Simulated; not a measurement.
# Zr3O: band-structure calculation

Zr3O (4 atoms in the cell), computed with DFT PBE, scalar-relativistic, plane waves, PAW, no spin polarisation.

The structure was made by a generator, so it may or may not be a known phase. Figures and captions count atoms from 1; the log counts them from 0 in places.

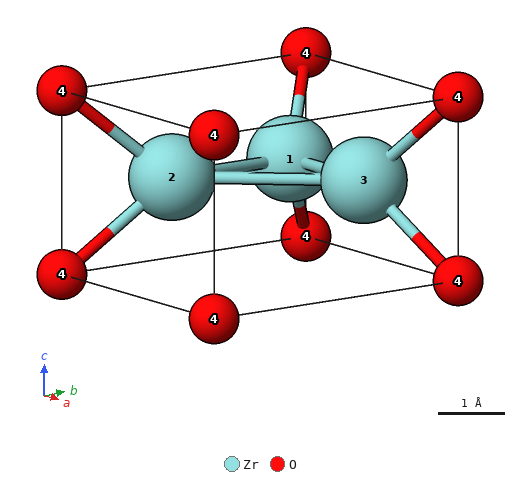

*The structure as given in the input (ball-and-stick view of the cell of the calculation, seen slightly off an axis; atoms are numbered from 1 in the order of the input).*

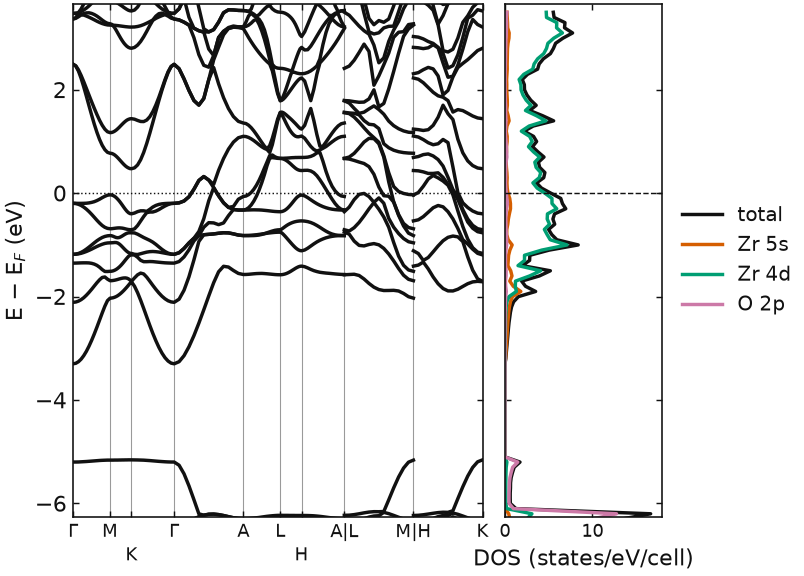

*Band structure along Γ–M–K–Γ–A–L–H–A|L–M|H–K and density of states (projected on Löwdin-orthogonalised atomic shells), with energies from the Fermi level.*

Bands cross the Fermi level: a metal at this level of theory.

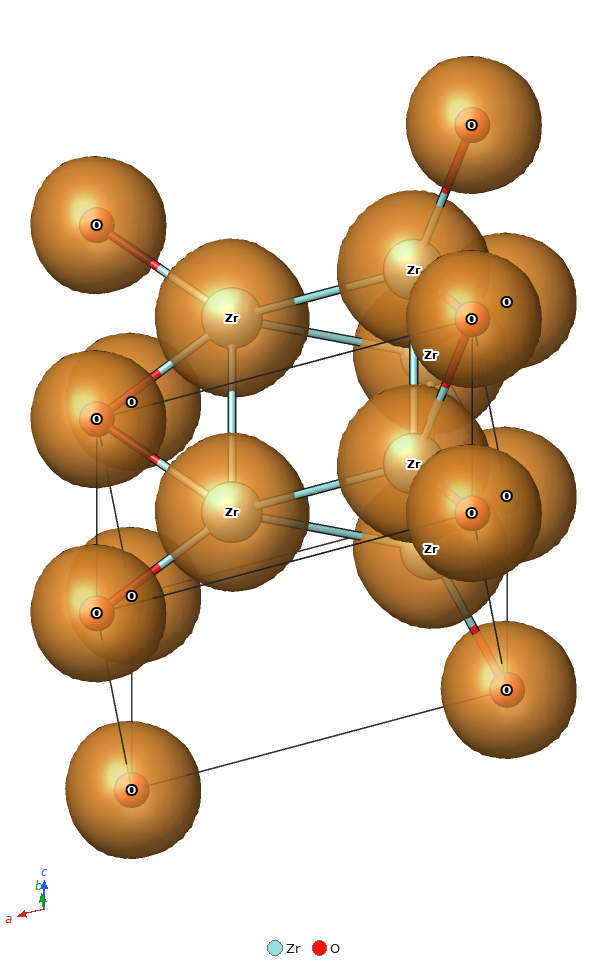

*Isosurface of the valence electron density at 0.5 e/Å³ (orange), seen at an oblique angle. Sticks mark near contacts. The outline is the cell set on symmetry axes.*

At this value the density breaks into separate islands; it holds about 75 % of the electrons treated as valence (semicore included). It is pinched off along the Zr–O (2.32 Å), Zr–Zr (2.84 Å) and Zr–Zr (2.97 Å) contacts. On the grid the lowest density along these lines, outside the cores, is 0.38 e/Å³ (Zr–O, 2.32 Å), 0.29 e/Å³ (Zr–Zr, 2.84 Å) and 0.23 e/Å³ (Zr–Zr, 2.97 Å). In a PAW calculation such maps are meaningful between the atoms, not at the nuclei.

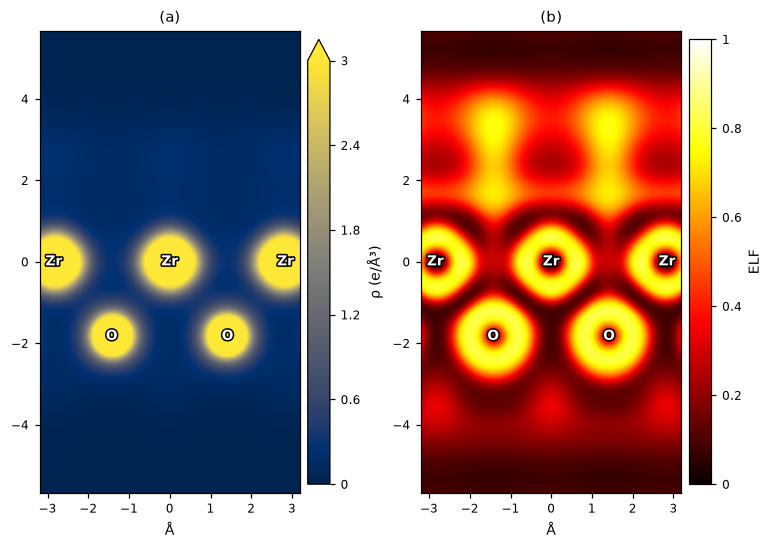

*(a) valence charge density (pseudo); (b) ELF on the (110) plane of the conventional cell.*

The section cuts through Zr and O sites. Zr–O (2.32 Å): ρ at the midpoint is about 0.38 e/Å³; the ELF peaks at about 0.80 in the valence shell of O, 0.6 Å from its nucleus, and drops to about 0.10 between the two atoms; a polar contact without a shared pair, in a metal. Zr–Zr (2.84 Å): ρ at the midpoint is about 0.29 e/Å³; the ELF is about 0.30 at the midpoint (no shared electron pair). Away from the nuclei the density in this plane falls to 0.02 e/Å³ at its lowest.  The strong features right at Zr lie inside the PAW spheres (semicore, d or f shells) and say nothing about bonding.

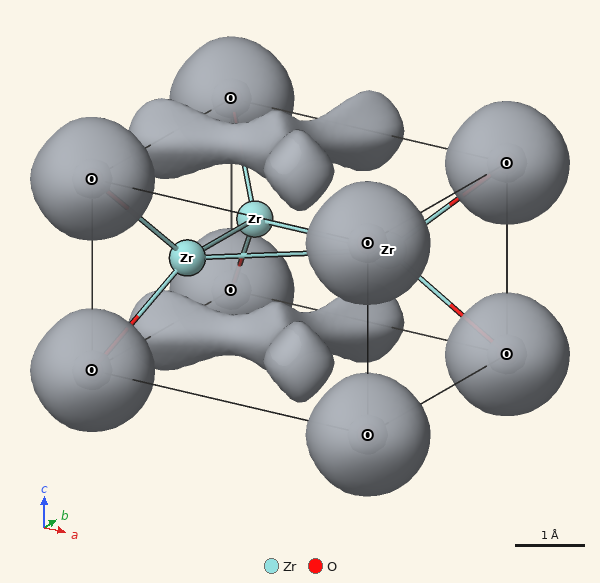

*Isosurface of the electron localisation function at 0.6 (grey), seen at an oblique angle. Only the valence region is drawn (cores and ρ < 0.01 e/Å³ removed). Sticks mark near contacts. The outline is the cell set on symmetry axes.*

Profiles from the grid: Zr–O (2.32 Å): the ELF peaks at about 0.80 in the valence shell of O, 0.6 Å from its nucleus, and drops to about 0.10 between the two atoms; no shared pair; the contact is polar. Zr–Zr (2.84 Å): the ELF is about 0.30 at the midpoint (no localised pair between them).

These pictures come from the run below.

### The input
```yaml
crystal:
  lattice:
    - [6.1419303329, 0.0, 0.0]
    - [-3.0709651665, 5.3190676965, 0.0]
    - [0.0, 0.0, 2.8444831507]
  atoms:
    - { symbol: Zr, position: [0.1718900934, 0.8281099066, 0.5] }
    - { symbol: Zr, position: [0.1718900934, 0.3437801867, 0.5] }
    - { symbol: Zr, position: [0.6562198133, 0.8281099066, 0.5] }
    - { symbol: O, position: [0.0, 0.0, 0.0] }
basis:
  ecutwfc: 420
kpoints:
  mp_grid: { grid: [12, 12, 16] }
  band_path:
    path:
      - [[0.0, 0.0, 0.0], [0.5, 0.0, 0.0], [0.33333333, 0.33333333, 0.0], [0.0, 0.0, 0.0], [0.0, 0.0, 0.5], [0.5, 0.0, 0.5], [0.33333333, 0.33333333, 0.5], [0.0, 0.0, 0.5]]
      - [[0.5, 0.0, 0.5], [0.5, 0.0, 0.0]]
      - [[0.33333333, 0.33333333, 0.5], [0.33333333, 0.33333333, 0.0]]
    npoints: 14
hamiltonian:
  xc: pbe
scf:
  occupations: { method: gaussian, width: 0.1 }
  n_extra_bands: 10
output:
  forces: true
  stress: true
  eigenvalues: true
  populations: true
  dos: { projected: true, de: 0.02, nscf_kmesh: { grid: [15, 15, 20] } }
  bader: true
  write_density: true
  write_potential: true
  elf: true
  volumetric_format: npy
```

Launched with:
```bash
dft run input.yaml --threads 1 --pin off --max-ram 2560MiB --backend cpu --events-out ev --progress --plain --runs-dir out
```

### Output
```
scf.n_extra_bands = 10 over 21 filled bands (N_el = 42.0): the run solves 31 bands
Engine: dft, aarch64-unknown-linux-gnu
Pseudopotentials: kind: paw
Pseudopotential: Zr, paw, valence charge 12, recommended cutoff 420 eV (normal), Zr.paw
Pseudopotential: O, paw, valence charge 6, recommended cutoff 420 eV (normal), O.paw
Functional definition: PBE
  parameter kappa = 0.804
  parameter beta = 0.06672455060314922
  exchange = pbe_x(kappa = kappa, mu = beta*pi^2/3)
  correlation = pbe_c(beta = beta)
Crystal: 4 atoms, lattice volume = 92.927 Å³
Basis set: ecut = 420 eV, 1815 PW (Γ), exchange–correlation on 90×90×40 points (8 copies of the dense FFT grid, shifted against one another)
Bands: 31, of which v1, the nominal top of the filled ones, is band 21 counted from 1 (20 counted from 0)
Symmetry: 12 space group operations
Space group: P-6m2 (ITA 187), of the structure as read, at distance tolerance 4.5e-5 Å
k-points: 171 of 2304 (time reversal used)
Non-local potential: Zr, projectors of the file, l = 0: 3, l = 1: 2, l = 2: 2, l = 3: 2
Non-local potential: O, projectors of the file, l = 0: 2, l = 1: 2, l = 2: 1
PAW form: soft (Blöchl's): semilocal exchange-correlation on the pseudo side does not see the compensation charge
PAW one-centre angular grid: Zr, 590 points (default); XC on 64 Gauss nodes
PAW one-centre angular grid: O, 110 points (default); XC on 64 Gauss nodes
Initial density: superposition of atomic densities (neutral atoms: chi_scale 0, normalization atom), corrected by the library's trained network
Initial wavefunctions: pseudopotential atomic-orbital guess
Functional: x = pbe(κ = 0.804, μ = 0.2195149727645171), c = pbe(β = 0.06672455060314922)
SCF iter   1: F=—  HF=-13117.653167 eV  |F-HF|=—  |Δ(HF+E_count)|=         —  Δρ=9.52e-3  dr2=1.81e-1  ethr=1.77e-3  ⟨swp⟩=4.7  Hψ=22296  notcnv=0  defer=56
preconditioner: auto → LDOS  [metal: Δε(μ)=0.003 eV  Ē_g=5.452 eV  σ=0.100 eV  W_gap=0.02  n_scr=20 (ndim 8)  ℏωp=15.4 eV  f_vac=0.025  D(μ)=5.05/eV (n_scr^D=56)  β→1.0]
SCF iter   2: F=—  HF=-13117.611963 eV  |F-HF|=—  |Δ(HF+E_count)|=   4.12e-2  Δρ=4.48e-3  dr2=1.63e-2  ethr=4.32e-4  ⟨swp⟩=2.0  Hψ=8734  notcnv=0  defer=360
SCF iter   3: F=—  HF=-13117.615235 eV  |F-HF|=—  |Δ(HF+E_count)|=   3.27e-3  Δρ=2.21e-3  dr2=8.88e-3  ethr=3.89e-5  ⟨swp⟩=2.0  Hψ=8189  notcnv=0  defer=360
SCF iter   4: F=—  HF=-13117.613250 eV  |F-HF|=—  |Δ(HF+E_count)|=   1.98e-3  Δρ=5.23e-4  dr2=2.39e-4  ethr=2.11e-5  ⟨swp⟩=2.0  Hψ=7420  notcnv=0  defer=360
SCF iter   5: F=—  HF=-13117.613271 eV  |F-HF|=—  |Δ(HF+E_count)|=   2.14e-5  Δρ=1.34e-4  dr2=1.22e-5  ethr=5.69e-7  ⟨swp⟩=2.0  Hψ=8054  notcnv=0  defer=360
SCF iter   6: F=—  HF=-13117.613259 eV  |F-HF|=—  |Δ(HF+E_count)|=   1.27e-5  Δρ=2.43e-5  dr2=3.56e-7  ethr=2.92e-8  ⟨swp⟩=2.6  Hψ=8227  notcnv=0  defer=336
SCF iter   7: F=-13117.613259 eV  HF=-13117.613259 eV  |F-HF|=7.53e-9  |Δ(HF+E_count)|=   5.62e-7  Δρ=5.50e-6  dr2=2.09e-8  ethr=2.38e-10  ⟨swp⟩=14.3  Hψ=36479  notcnv=0
SCF 1 converged in 7 iterations: F = -13117.613259 eV  dr2 = 2.09e-8
  greatest PAW one-centre occupation: 0.996 electrons in one spin orbital (limit 2), on the Zr atom at site 2 (counted from 0), in its partial waves of l = 0
NSCF: frozen V_eff on 129 k-points
NSCF: frozen V_eff on 297 k-points
SCF converged after 7 iterations
Free energy (F): -13117.613259 eV
Harris-Foulkes:  -13117.613259 eV  (|F-HF|=7.53e-9)
Internal energy: -13117.587441 eV  (E = F + TS)
E sigma→0 (E₀):  -13117.600350 eV
Entropy (-TS):   -0.025818 eV (-6.455 meV/atom)
Fermi energy:    10.417770 eV
--- Per-component energies (eV) ---
  E_band       = -426.433383
  E_kinetic    = 1176.076547
  E_local      = -3382.960113  (includes V_loc(G=0)·N_el)
  E_nonlocal   = 291.787276
  E_hartree    = 1215.812310
  E_xc         = -557.154987
  E_vxc        = -664.985765  (∫ρ·V_xc dr)
  E_paw        = -9021.124222  (= ΣΔE_a)
  E_vpaw       = -277.973983  (= ΣTr[D̂ρ^β])
  E_aug_tail   = 0.002493  (compensation charges beyond the density's cutoff)
  E_ewald      = -2840.026744
  E_smearing   = -0.025818  (= −TS)
  E_closure    = 0.000000  (closes the sum)
  Σ components = -13117.613259   (vs F -13117.613259, Δ=0.00e0)
--- Forces (eV/Å), atoms counted from 1 ---
  atom   1  Zr     0.00049342    -0.00028488     0.00000000
  atom   2  Zr    -0.00000000     0.00056976     0.00000000
  atom   3  Zr    -0.00049342    -0.00028488     0.00000000
  atom   4  O      0.00000000     0.00000000     0.00000000
  max |Σ_I F_I| component: 7.86e-17 eV/Å
--- Stress (GPa, compression-positive) ---
        0.025452       0.000000       0.000000
        0.000000       0.025452       0.000000
        0.000000       0.000000      -0.032226
  P = ⅓ Tr σ = 0.0062 GPa (0.062 kbar)
--- Band table (eV; the first three rows and the last of 171) ---
  k-point 0: bands = ["-38.5381", "-38.4082", "-38.4082", "-17.4592", "-16.7845", "-16.7845", "-16.2533", "-16.1425", "-16.1425", "-15.8435", "-15.7317", "-15.7317", "-9.4576", "3.9950", "3.9950", "5.2184", "7.1186", "8.3078", "9.0662", "9.2361", "9.2361", "10.2227", "10.2227", "12.9115", "12.9115", "13.7881", "13.7881", "13.8968", "13.8968", "14.7271", "15.4191"]
  k-point 1: bands = ["-38.5312", "-38.4016", "-38.4016", "-17.4445", "-16.7770", "-16.7770", "-16.2478", "-16.1367", "-16.1367", "-15.9098", "-15.7886", "-15.7886", "-9.4482", "4.0242", "4.0242", "5.0402", "7.2405", "8.4892", "9.1584", "9.3257", "9.3257", "10.2554", "10.2554", "12.6835", "12.6835", "13.7396", "13.7396", "14.1307", "14.1307", "14.3237", "15.1862"]
  k-point 2: bands = ["-38.5115", "-38.3828", "-38.3828", "-17.4024", "-16.7558", "-16.7558", "-16.2321", "-16.1206", "-16.1206", "-16.0940", "-15.9478", "-15.9478", "-9.4250", "4.0944", "4.0944", "4.6261", "7.5511", "8.9592", "9.4062", "9.5062", "9.5062", "10.4146", "10.4146", "12.3005", "12.3005", "13.6182", "13.6393", "13.6393", "14.5447", "14.5447", "14.6122"]
  k-point 170: bands = ["-38.3099", "-38.2753", "-38.2317", "-17.3187", "-17.2083", "-17.1077", "-16.6640", "-16.5912", "-16.4746", "-16.2486", "-16.2233", "-16.1017", "-9.3713", "3.1985", "4.0156", "4.1853", "9.0077", "9.3049", "9.8826", "10.3825", "10.8570", "11.1097", "11.5238", "11.6577", "12.6471", "12.7288", "13.2391", "13.4490", "14.1912", "14.9292", "15.9004"]
--- Löwdin populations: 4 sites ---
  site symbol       q [e]
     0     Zr     11.7147
     1     Zr     11.7147
     2     Zr     11.7147
     3      O      6.6351
  spilling = 0.005260 (of n_electrons = 42.000000)
--- Bader charges: 4 sites ---
  site symbol  charge [e]  shift [e]
     0     Zr      0.4846     0.0003
     1     Zr      0.4846     0.0003
     2     Zr      0.4846     0.0003
     3      O     -1.4538     0.0008
  estimated error of the sums over rays = 1.5e-4 e
```

### File bader_charges.tsv
```
# site	symbol	x_ang	y_ang	z_ang	partial_charge_e	electrons	volume_ang3	relative_density_drop	shared_charge_e	partial_wave_shift_e
# quadrature_error_electrons = 1.5e-4
0	Zr	-1.4874	4.4048	1.4222	0.48459	39.51541	26.96	-	0.48459	0.00028
1	Zr	0.0000	1.8286	1.4222	0.48459	39.51541	26.96	-	0.48459	0.00028
2	Zr	1.4874	4.4048	1.4222	0.48459	39.51541	26.96	-	0.48459	0.00028
3	O	0.0000	0.0000	0.0000	-1.45377	9.45377	12.04	-	-1.45377	0.00084
```

### File populations.tsv
```
# site	symbol	l	j	q
# orbitals = lowdin
# n_electrons = 42.000000
# spilling = 0.005260
0	Zr	0_4S	-	1.938418
0	Zr	0_5S	-	0.731184
0	Zr	1_4P	-	5.959673
0	Zr	2_4D	-	3.085384
1	Zr	0_4S	-	1.938418
1	Zr	0_5S	-	0.731184
1	Zr	1_4P	-	5.959673
1	Zr	2_4D	-	3.085384
2	Zr	0_4S	-	1.938418
2	Zr	0_5S	-	0.731184
2	Zr	1_4P	-	5.959673
2	Zr	2_4D	-	3.085384
3	O	0_2S	-	1.727216
3	O	1_2P	-	4.907897
```

### Key numbers

```json
{"quantity": "outcome", "value": "converged"}
{"quantity": "space group (tolerance 0.01 Å)", "value": "P-6m2 (187)"}
{"quantity": "electrons treated", "value": "42"}
{"quantity": "free energy", "value": "−13117.6133 eV"}
{"quantity": "Fermi energy", "value": "10.418 eV"}
{"quantity": "gap on the k-point mesh", "value": "none (metallic)"}
{"quantity": "pressure", "value": "0.01 GPa"}
{"quantity": "largest force (length of the vector)", "value": "0.001 eV/Å"}
{"quantity": "hardware", "value": "1 thread of Arm Neoverse V2, 24 GiB of memory available, shared host"}
{"quantity": "wall time", "value": "2.4 min"}
{"quantity": "peak memory", "value": "0.78 GiB"}
```
